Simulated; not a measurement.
# Fe in Mo(100), 2x2: scattering by a point defect

Aim: the resistance that Fe in Mo(100), 2x2 adds to the host.

Main program and level: unnamed code; plane-wave DFT, PBE, PAW files, collinear spin; ballistic transport by layer matching (Landauer), zero bias; PAW set soft_1, in the first sound run; inputs show where later runs differ.

## 1. Set-up

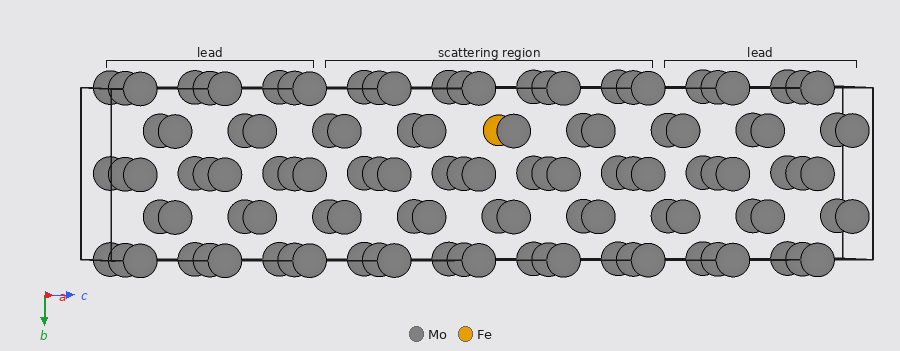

The cell as given, from the side, with the c axis across the page (molybdenum grey, iron orange). Some periodic images of atoms are drawn too.

The cell holds 72 atoms: 71 Mo and 1 Fe. Its edges and angles: a = 6.294 Å, b = 6.294 Å, c = 28.323 Å, α = 90.0°, β = 90.0°, γ = 90.0°. It derives from Mo. Regions: lead, 40 atoms (40 Mo); scattering region, 32 atoms (31 Mo and 1 Fe). The structure is stacked along c, and the current runs across the ab planes.

## 2. Transmission at ideal sites

The defect sits in one plane of the supercell, all atoms on ideal sites; the layers about the cell's end are the lead. The mesh across the current, 8×8, is finer than the density's, because channels open and close sharply across the zone. Energies from -0.1 to 0.1 eV in steps of 0.05 eV are too few for the program's thermal sum, so it prints no conductance; for a metal the transmission near the Fermi level serves, at a fraction of the cost.

The input, input.yaml:

```yaml
crystal:
  lattice:
    - [6.294, 0.0, 0.0]
    - [0.0, 6.294, 0.0]
    - [0.0, 0.0, 28.323]
  atoms:
    - { symbol: Mo, position: [0.0, 0.0, 0.0277777778] }
    - { symbol: Mo, position: [0.0, 0.5, 0.0277777778] }
    - { symbol: Mo, position: [0.5, 0.0, 0.0277777778] }
    - { symbol: Mo, position: [0.5, 0.5, 0.0277777778] }
    - { symbol: Mo, position: [0.25, 0.25, 0.0833333333] }
    - { symbol: Mo, position: [0.25, 0.75, 0.0833333333] }
    - { symbol: Mo, position: [0.75, 0.25, 0.0833333333] }
    - { symbol: Mo, position: [0.75, 0.75, 0.0833333333] }
    - { symbol: Mo, position: [0.0, 0.0, 0.1388888889] }
    - { symbol: Mo, position: [0.0, 0.5, 0.1388888889] }
    - { symbol: Mo, position: [0.5, 0.0, 0.1388888889] }
    - { symbol: Mo, position: [0.5, 0.5, 0.1388888889] }
    - { symbol: Mo, position: [0.25, 0.25, 0.1944444444] }
    - { symbol: Mo, position: [0.25, 0.75, 0.1944444444] }
    - { symbol: Mo, position: [0.75, 0.25, 0.1944444444] }
    - { symbol: Mo, position: [0.75, 0.75, 0.1944444444] }
    - { symbol: Mo, position: [0.0, 0.0, 0.25] }
    - { symbol: Mo, position: [0.0, 0.5, 0.25] }
    - { symbol: Mo, position: [0.5, 0.0, 0.25] }
    - { symbol: Mo, position: [0.5, 0.5, 0.25] }
    - { symbol: Mo, position: [0.25, 0.25, 0.3055555556] }
    - { symbol: Mo, position: [0.25, 0.75, 0.3055555556] }
    - { symbol: Mo, position: [0.75, 0.25, 0.3055555556] }
    - { symbol: Mo, position: [0.75, 0.75, 0.3055555556] }
    - { symbol: Mo, position: [0.0, 0.0, 0.3611111111] }
    - { symbol: Mo, position: [0.0, 0.5, 0.3611111111] }
    - { symbol: Mo, position: [0.5, 0.0, 0.3611111111] }
    - { symbol: Mo, position: [0.5, 0.5, 0.3611111111] }
    - { symbol: Mo, position: [0.25, 0.25, 0.4166666667] }
    - { symbol: Mo, position: [0.25, 0.75, 0.4166666667] }
    - { symbol: Mo, position: [0.75, 0.25, 0.4166666667] }
    - { symbol: Mo, position: [0.75, 0.75, 0.4166666667] }
    - { symbol: Mo, position: [0.0, 0.0, 0.4722222222] }
    - { symbol: Mo, position: [0.0, 0.5, 0.4722222222] }
    - { symbol: Mo, position: [0.5, 0.0, 0.4722222222] }
    - { symbol: Mo, position: [0.5, 0.5, 0.4722222222] }
    - { symbol: Fe, position: [0.25, 0.25, 0.5277777778], spin: 3.0 }
    - { symbol: Mo, position: [0.25, 0.75, 0.5277777778] }
    - { symbol: Mo, position: [0.75, 0.25, 0.5277777778] }
    - { symbol: Mo, position: [0.75, 0.75, 0.5277777778] }
    - { symbol: Mo, position: [0.0, 0.0, 0.5833333333] }
    - { symbol: Mo, position: [0.0, 0.5, 0.5833333333] }
    - { symbol: Mo, position: [0.5, 0.0, 0.5833333333] }
    - { symbol: Mo, position: [0.5, 0.5, 0.5833333333] }
    - { symbol: Mo, position: [0.25, 0.25, 0.6388888889] }
    - { symbol: Mo, position: [0.25, 0.75, 0.6388888889] }
    - { symbol: Mo, position: [0.75, 0.25, 0.6388888889] }
    - { symbol: Mo, position: [0.75, 0.75, 0.6388888889] }
    - { symbol: Mo, position: [0.0, 0.0, 0.6944444444] }
    - { symbol: Mo, position: [0.0, 0.5, 0.6944444444] }
    - { symbol: Mo, position: [0.5, 0.0, 0.6944444444] }
    - { symbol: Mo, position: [0.5, 0.5, 0.6944444444] }
    - { symbol: Mo, position: [0.25, 0.25, 0.75] }
    - { symbol: Mo, position: [0.25, 0.75, 0.75] }
    - { symbol: Mo, position: [0.75, 0.25, 0.75] }
    - { symbol: Mo, position: [0.75, 0.75, 0.75] }
    - { symbol: Mo, position: [0.0, 0.0, 0.8055555556] }
    - { symbol: Mo, position: [0.0, 0.5, 0.8055555556] }
    - { symbol: Mo, position: [0.5, 0.0, 0.8055555556] }
    - { symbol: Mo, position: [0.5, 0.5, 0.8055555556] }
    - { symbol: Mo, position: [0.25, 0.25, 0.8611111111] }
    - { symbol: Mo, position: [0.25, 0.75, 0.8611111111] }
    - { symbol: Mo, position: [0.75, 0.25, 0.8611111111] }
    - { symbol: Mo, position: [0.75, 0.75, 0.8611111111] }
    - { symbol: Mo, position: [0.0, 0.0, 0.9166666667] }
    - { symbol: Mo, position: [0.0, 0.5, 0.9166666667] }
    - { symbol: Mo, position: [0.5, 0.0, 0.9166666667] }
    - { symbol: Mo, position: [0.5, 0.5, 0.9166666667] }
    - { symbol: Mo, position: [0.25, 0.25, 0.9722222222] }
    - { symbol: Mo, position: [0.25, 0.75, 0.9722222222] }
    - { symbol: Mo, position: [0.75, 0.25, 0.9722222222] }
    - { symbol: Mo, position: [0.75, 0.75, 0.9722222222] }
magnetization:
  spin_polarized: true
kpoints:
  mp_grid: { grid: [4, 4, 1] }
hamiltonian:
  xc: pbe
  pseudopotentials: { kind: paw, paw: { folder: soft_1 } }
scf:
  occupations: { method: fermi_dirac, width: 0.1 }
output:
  transmission: { leads: [[0, 4]], kmesh: [8, 8], e_range: [-0.1, 0.1], de: 0.05 }
  write_potential: true
  write_density: true
  volumetric_format: npy
  elf: true
```

Command:

```
dft run input.yaml --threads 4 --pin off --max-ram 15360MiB --backend cpu --events-out ev --progress --plain --runs-dir out
```

Numbers of over 12 decimals in the logs are rounded to 6 here.

The program printed:

```text
Engine: dft, aarch64-unknown-linux-gnu
Pseudopotentials: kind: paw
Pseudopotential: Mo, paw, valence charge 14, recommended cutoff 420 eV (normal), soft_1/Mo.paw
Pseudopotential: Fe, paw, valence charge 16, recommended cutoff 420 eV (normal), soft_1/Fe.paw
Functional definition: PBE
  parameter kappa = 0.804
  parameter beta = 0.066725
  exchange = pbe_x(kappa = kappa, mu = beta*pi^2/3)
  correlation = pbe_c(beta = beta)
Crystal: 72 atoms, lattice volume = 1122.000 Å³
Basis set: ecut = 420 eV, 21955 PW (Γ)
Bands: 608, of which v1, the nominal top of the filled ones, is band 505 counted from 1 (504 counted from 0)
Symmetry: 16 space group operations
Space group: P4/mmm (ITA 123), of the structure as read, at distance tolerance 1.0e-4 Å
Magnetic group: BNS 123.339 (UNI 999), of the structure as read, at distance tolerance 1.0e-4 Å
k-points: 6 of 16
Non-local potential: Mo, projectors of the file, l = 0: 3, l = 1: 2, l = 2: 2, l = 3: 1
Non-local potential: Fe, projectors of the file, l = 0: 3, l = 1: 2, l = 2: 3, l = 3: 1
PAW form: soft (Blöchl's): semilocal exchange-correlation on the pseudo side does not see the compensation charge
PAW one-centre angular grid: Mo, 590 points (default); XC on 64 Gauss nodes
PAW one-centre angular grid: Fe, 590 points (default); XC on 64 Gauss nodes
Initial density: superposition of atomic densities (chi_scale 0.1, normalization cell)
Starting moments: Σ|m| = 3 μB on 1 of 72 sites
Initial wavefunctions: pseudopotential atomic-orbital guess
Functional: x = pbe(κ = 0.804, μ = 0.219515), c = pbe(β = 0.066725)
SCF iter   1: F=—  HF=-356403.891970 eV  |F-HF|=—  |Δ(HF+E_count)|=         —  Δρ=5.32e-2 (↑5.31e-2 ↓5.32e-2)  dr2=1.27e2  dr2_m=2.68e-1  M=2.484 μB ∫|m|=3.074 μB  β_m=0.30  ethr=3.10e-3  ⟨swp⟩=4.7  Hψ=22701  notcnv=0
Mixer restart at iter 1: flushing history
preconditioner: auto → Kerker (q_TF=auto, 2.681 Å⁻¹)  [metal: Δε(μ)=0.006 eV  Ē_g=4.657 eV  σ=0.100 eV  W_gap=0.02  n_scr=372 (ndim 8)  ℏωp=23.1 eV  f_vac=0.000  D(μ)=44.47/eV (n_scr^D=372)]
spin=Collinear: Kerker preconditioning applied to the charge; magnetization (m = ρ↑ − ρ↓) channel mixes plain (no charge-response kernel on spin).
SCF iter   2: F=—  HF=-356381.447171 eV  |F-HF|=—  |Δ(HF+E_count)|=    2.24e1  Δρ=3.87e-2 (↑3.84e-2 ↓3.87e-2)  dr2=6.53e1  dr2_m=1.21e-1  M=2.511 μB ∫|m|=3.189 μB  β_m=0.65  ethr=3.10e-3  ⟨swp⟩=2.0  Hψ=11897  notcnv=0
SCF iter   3: F=—  HF=-356360.143463 eV  |F-HF|=—  |Δ(HF+E_count)|=    2.13e1  Δρ=7.06e-3 (↑7.06e-3 ↓5.57e-3)  dr2=8.36e-1  dr2_m=3.18e-2  M=2.272 μB ∫|m|=3.395 μB  β_m=0.78  ethr=3.10e-3  ⟨swp⟩=4.6  Hψ=17930  notcnv=0
SCF iter   4: F=—  HF=-356360.417150 eV  |F-HF|=—  |Δ(HF+E_count)|=   2.74e-1  Δρ=5.90e-3 (↑5.90e-3 ↓3.97e-3)  dr2=1.43e0  dr2_m=1.41e-2  M=2.424 μB ∫|m|=3.548 μB  β_m=0.78  ethr=8.27e-5  ⟨swp⟩=3.2  Hψ=15833  notcnv=0
SCF iter   5: F=—  HF=-356360.257012 eV  |F-HF|=—  |Δ(HF+E_count)|=   1.60e-1  Δρ=1.52e-3 (↑9.85e-4 ↓1.52e-3)  dr2=6.41e-2  dr2_m=1.21e-3  M=2.322 μB ∫|m|=3.559 μB  β_m=0.72  ethr=8.27e-5  ⟨swp⟩=3.0  Hψ=15057  notcnv=0
SCF iter   6: F=—  HF=-356360.268403 eV  |F-HF|=—  |Δ(HF+E_count)|=   1.14e-2  Δρ=5.62e-4 (↑3.76e-4 ↓5.62e-4)  dr2=1.24e-2  dr2_m=1.05e-3  M=2.335 μB ∫|m|=3.585 μB  β_m=0.84  ethr=6.35e-6  ⟨swp⟩=2.0  Hψ=14877  notcnv=0
SCF iter   7: F=—  HF=-356360.269075 eV  |F-HF|=—  |Δ(HF+E_count)|=   6.71e-4  Δρ=6.01e-4 (↑2.40e-4 ↓6.01e-4)  dr2=1.01e-2  dr2_m=4.97e-4  M=2.348 μB ∫|m|=3.619 μB  β_m=0.92  ethr=1.23e-6  ⟨swp⟩=2.0  Hψ=12956  notcnv=0
SCF iter   8: F=—  HF=-356360.269700 eV  |F-HF|=—  |Δ(HF+E_count)|=   6.26e-4  Δρ=2.88e-4 (↑2.88e-4 ↓2.55e-4)  dr2=7.28e-3  dr2_m=1.94e-5  M=2.350 μB ∫|m|=3.641 μB  β_m=0.73  ethr=9.97e-7  ⟨swp⟩=2.2  Hψ=13584  notcnv=0
SCF iter   9: F=—  HF=-356360.269147 eV  |F-HF|=—  |Δ(HF+E_count)|=   5.53e-4  Δρ=7.35e-5 (↑7.35e-5 ↓5.79e-5)  dr2=3.37e-4  dr2_m=4.04e-6  M=2.354 μB ∫|m|=3.652 μB  β_m=0.77  ethr=7.21e-7  ⟨swp⟩=2.0  Hψ=9239  notcnv=0
SCF iter  10: F=—  HF=-356360.269212 eV  |F-HF|=—  |Δ(HF+E_count)|=   6.44e-5  Δρ=6.76e-5 (↑5.85e-5 ↓6.76e-5)  dr2=2.06e-4  dr2_m=1.08e-6  M=2.353 μB ∫|m|=3.655 μB  β_m=0.74  ethr=3.34e-8  ⟨swp⟩=2.0  Hψ=13374  notcnv=0
SCF iter  11: F=—  HF=-356360.269227 eV  |F-HF|=—  |Δ(HF+E_count)|=   1.57e-5  Δρ=3.34e-5 (↑2.27e-5 ↓3.34e-5)  dr2=7.27e-5  dr2_m=4.17e-7  M=2.352 μB ∫|m|=3.657 μB  β_m=0.62  ethr=2.04e-8  ⟨swp⟩=2.0  Hψ=13542  notcnv=0
SCF iter  12: F=—  HF=-356360.269222 eV  |F-HF|=—  |Δ(HF+E_count)|=   5.31e-6  Δρ=9.30e-6 (↑9.30e-6 ↓4.45e-6)  dr2=1.65e-6  dr2_m=2.82e-7  M=2.352 μB ∫|m|=3.658 μB  β_m=0.66  ethr=7.20e-9  ⟨swp⟩=2.0  Hψ=9290  notcnv=0
SCF iter  13: F=—  HF=-356360.269222 eV  |F-HF|=—  |Δ(HF+E_count)|=   2.47e-7  Δρ=5.37e-6 (↑3.59e-6 ↓5.37e-6)  dr2=5.82e-7  dr2_m=1.21e-7  M=2.352 μB ∫|m|=3.661 μB  β_m=0.70  ethr=1.63e-10  ⟨swp⟩=2.0  Hψ=13420  notcnv=0
SCF iter  14: F=—  HF=-356360.269222 eV  |F-HF|=—  |Δ(HF+E_count)|=   1.01e-7  Δρ=3.57e-6 (↑3.57e-6 ↓2.48e-6)  dr2=1.94e-7  dr2_m=6.87e-8  M=2.352 μB ∫|m|=3.662 μB  β_m=0.78  ethr=5.76e-11  ⟨swp⟩=2.0  Hψ=13474  notcnv=0
SCF iter  15: F=—  HF=-356360.269222 eV  |F-HF|=—  |Δ(HF+E_count)|=   7.10e-8  Δρ=2.08e-6 (↑2.08e-6 ↓1.67e-6)  dr2=1.14e-7  dr2_m=2.55e-8  M=2.352 μB ∫|m|=3.664 μB  β_m=0.78  ethr=1.92e-11  ⟨swp⟩=2.0  Hψ=13546  notcnv=0
SCF iter  16: F=-356360.269222 eV  HF=-356360.269222 eV  |F-HF|=5.09e-8  |Δ(HF+E_count)|=   2.72e-8  Δρ=1.40e-6 (↑9.48e-7 ↓1.40e-6)  dr2=5.95e-8  dr2_m=6.64e-9  M=2.352 μB ∫|m|=3.665 μB  ethr=9.90e-12  ⟨swp⟩=4.0  Hψ=22364  notcnv=0
SCF 1 converged in 16 iterations: F = -356360.269222 eV  dr2 = 5.95e-8
  greatest PAW one-centre occupation: 1.001 electrons in one spin orbital (limit 2), on the Fe atom at site 36 (counted from 0), in its partial waves of l = 1
transmission: 168 of 1680 steps passed
transmission: 336 of 1680 steps passed
[...]
transmission: 1680 of 1680 steps passed
SCF converged after 16 iterations
Magnetization: 2.3518 μB (506.1759 up, 503.8241 down)
Absolute magnetization: 3.7035 μB (∫|ρ↑−ρ↓|, with the PAW one-centre terms)
Spin contamination: 1.1727 ħ² per cell (⟨S²⟩ above its minimum at these occupations)
Per-site moments (μB) at R_I (Å): [(-0.00819269, 1.124220), (-0.00819269, 1.124220), (-0.00819269, 1.124220), (-0.00819269, 1.124220), (0.0032262, 1.124220), (0.00362718, 1.124220), (0.00362718, 1.124220), (0.00209784, 1.124220), (-0.0083177, 1.124220), (-0.0083177, 1.124220), (-0.0083177, 1.124220), (-0.0083177, 1.124220), (0.00487288, 1.124220), (0.00377078, 1.124220), (0.00377078, 1.124220), (0.00491836, 1.124220) [...]
Free energy (F): -356360.269222 eV
Harris-Foulkes:  -356360.269222 eV  (|F-HF|=5.09e-8)
Internal energy: -356358.611203 eV  (E = F + TS)
E sigma→0 (E₀):  -356359.440213 eV
Entropy (-TS):   -1.658019 eV (-23.028 meV/atom)
Fermi energy:    20.988673 eV
--- Per-component energies (eV) ---
  E_band       = -4137.353292
  E_kinetic    = 30320.246182
  E_local      = -57098.625048  (includes V_loc(G=0)·N_el)
  E_nonlocal   = 10800.306126
  E_hartree    = 19632.524781
  E_xc         = -12635.453452
  E_vxc        = -15758.390389  (∫ρ·V_xc dr)
  E_paw        = -229418.948493  (= ΣΔE_a)
  E_vpaw       = -11665.928752  (= ΣTr[D̂ρ^β])
  E_aug_tail   = 0.002351  (compensation charges beyond the density's cutoff)
  E_ewald      = -117958.663651
  E_smearing   = -1.658019  (= −TS)
  E_closure    = 0.000000  (closes the sum)
  Σ components = -356360.269222   (vs F -356360.269222, Δ=0.00e0)
--- Band table (eV; the first three rows and the last of 12) ---
  k-point 0 ↑: bands = [... 501 lower, 20.8178, 20.8178, 20.8280, 20.8448, 20.8448, 20.8611, 20.8653, 20.9344, ... 99 higher]
  k-point 1 ↑: bands = [... 501 lower, 20.9053, 20.9362, 20.9412, 20.9560, 20.9694, 21.0048, 21.0222, 21.0417, ... 99 higher]
  k-point 2 ↑: bands = [... 501 lower, 20.7911, 20.8243, 20.8953, 20.9102, 20.9237, 20.9798, 21.1330, 21.1648, ... 99 higher]
  k-point 5 ↓: bands = [... 501 lower, 20.2713, 20.2875, 20.2875, 21.3144, 21.3459, 21.3616, 21.3616, 21.9482, ... 99 higher]
--- Transmission ---
  basis      : 349 plane waves across, 56 finite elements along
  points     : 15, standing for a mesh of 8 x 8
  energies   : 5 from -0.100000 to 0.100000 eV about the Fermi level, 0.050000 eV apart; the leads are filled to 0.000000 eV, and channels, transmission and decay are at 0.000000 eV
  crystal 0  : Mo4, at the sites [0, 4], period 1.5735 Å, over 26.75 Å; its Hamiltonian steps by up to 6.1 meV
    offset         : up to 0.0000 Å between an atom of the period and one for which it stands
    channels       : 6.593750e0 up, 6.593750e0 down
    conductance    : none, the energies end too early or step too widely for 300 K: set another output.transmission.e_range or a lower de, or, where they end at an eighth of basis.ecutwfc, a higher one
    slowest decay  : 0.0399 /Å at (0.5000, 0.3750)
  junction   : crystal 0 to crystal 0, 0.88 to 27.63 Å
    transmission   : 4.683763e0 up, 6.410528e0 down
    conductance    : none, the energies end too early or step too widely for 300 K: set another output.transmission.e_range or a lower de, or, where they end at an eighth of basis.ecutwfc, a higher one
```

Elapsed: 22 min, on 4 threads of Arm Neoverse V1, shared host; peak memory 9 GiB.

This step gave:

| Quantity | Value |
| --- | --- |
| free energy | -356360.2692 eV |
| energy at zero smearing | -356359.4402 eV |
| Fermi energy | 20.99 eV |
| magnetization | 2.352 μB |
| absolute magnetization | 3.703 μB |
| cell area | 39.61 Å² |
| transmission, spin up | 4.684 |
| transmission, spin down | 6.411 |
| open channels, spin up | 6.594 |
| open channels, spin down | 6.594 |
| step of the lead's potential | 6.1 meV |

Per spin. Transmission, zone mean against energy, zero at the Fermi level:

| energy (eV) | T up | T down |
| --- | --- | --- |
| -0.1000 | 4.60 | 6.42 |
| -0.0500 | 4.68 | 6.34 |
| 0.0000 | 4.68 | 6.41 |
| 0.0500 | 4.58 | 6.38 |
| 0.1000 | 4.57 | 6.64 |

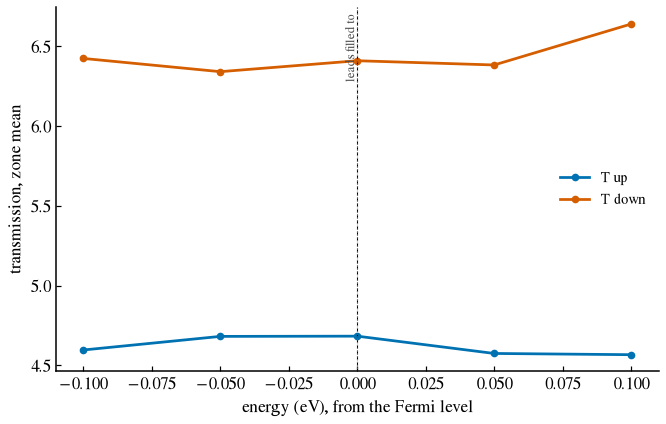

Transmission, zone mean against energy.

Per spin. Table of open channels, zone mean, lead up = lead down by energy, zero at the Fermi level:

| energy (eV) | open channels, zone mean, lead up = lead down |
| --- | --- |
| -0.1000 | 6.78 |
| -0.0500 | 6.66 |
| 0.0000 | 6.59 |
| 0.0500 | 6.53 |
| 0.1000 | 6.84 |

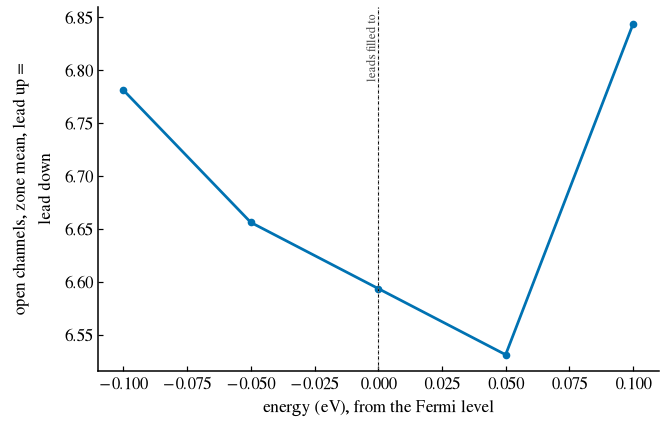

Open channels, zone mean, lead up = lead down against energy.

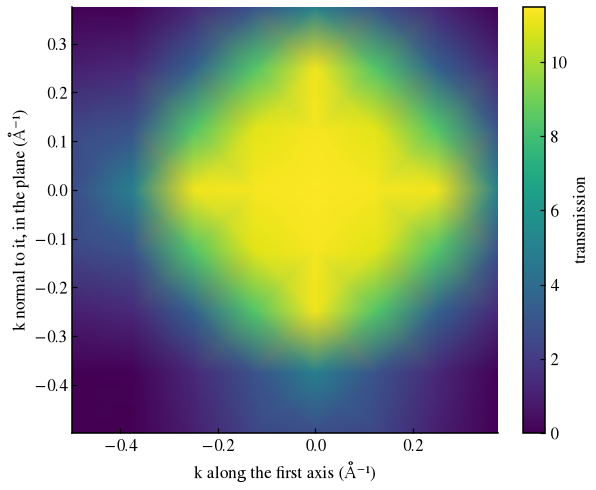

Transmission over k1 and k2. At 0.0000 eV from the Fermi level, spin up.

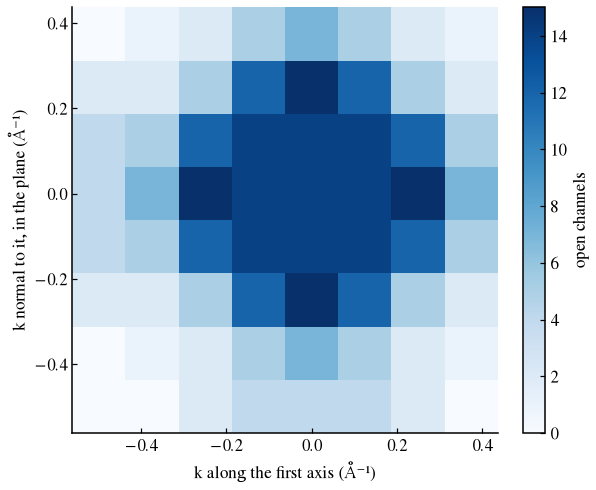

Open channels over k1 and k2. At 0.0000 eV from the Fermi level, spin up.

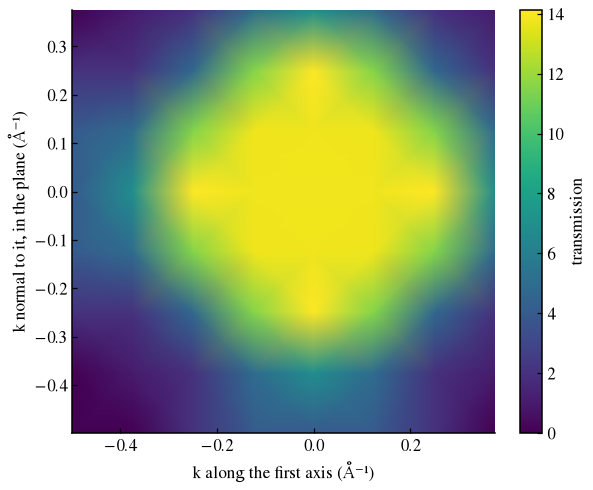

Transmission over k1 and k2. At 0.0000 eV from the Fermi level, spin down.

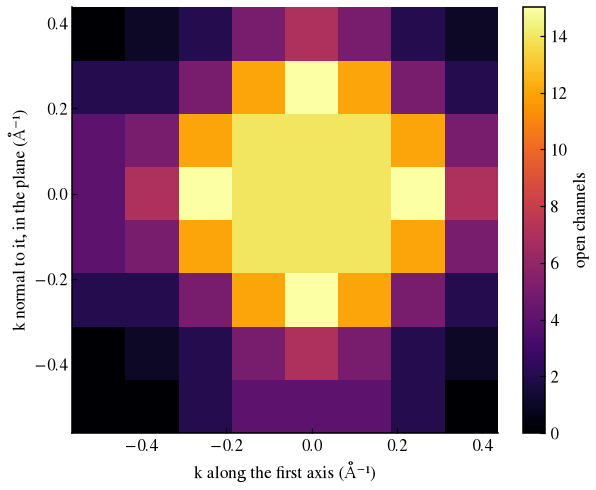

Open channels over k1 and k2. At 0.0000 eV from the Fermi level, spin down.

(Continued in part 2 of 3.)

[Logs are printed without paths, hosts, clocks, repeated set-up lines and the standing remarks that a program may print on its own settings, such as how far it seeks lower states.]

[Hosts, paths, dates, database ids (printed as entryN), source tags and the programs' standing remarks are cut or masked in the printed files.]
